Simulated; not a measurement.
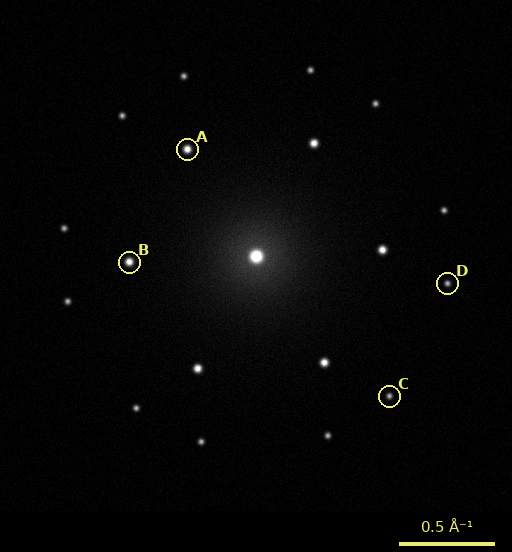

Computed electron diffraction pattern, 200 kV, single scattering only, B = 1 Å². The zone axis points towards the electron source and the pattern is seen from the source side.

Crystal: B, space group Pm-3n (No. 223), a = 3.66 Å. Structure: the input geometry of an electronic-structure calculation (not necessarily at equilibrium); the starting structure was generated, so it need not be a known form of this composition.

Spot A is indexed -2 1 1 and spot B -1 -1 2.

Q: Index the other marked spots.

A: C = −(4/3)A − (1/3)B = 3 -1 -2 (d = 0.979 Å). D = −(1/3)A − (4/3)B = 2 1 -3 (d = 0.979 Å).

Q: Which zone axis is this?

A: The cross product of A and B is parallel to [111]; every spot obeys hu + kv + lw = 0.

Q: What are the spacings of A and B and the angle between them?

A: d(A) = 1.496 Å, d(B) = 1.496 Å, and the angle is 60.0°.

Cost: the run behind this (8 atoms in its input) needed 1.6 s of wall time on 2 threads (processor not recorded). The program was a development build.
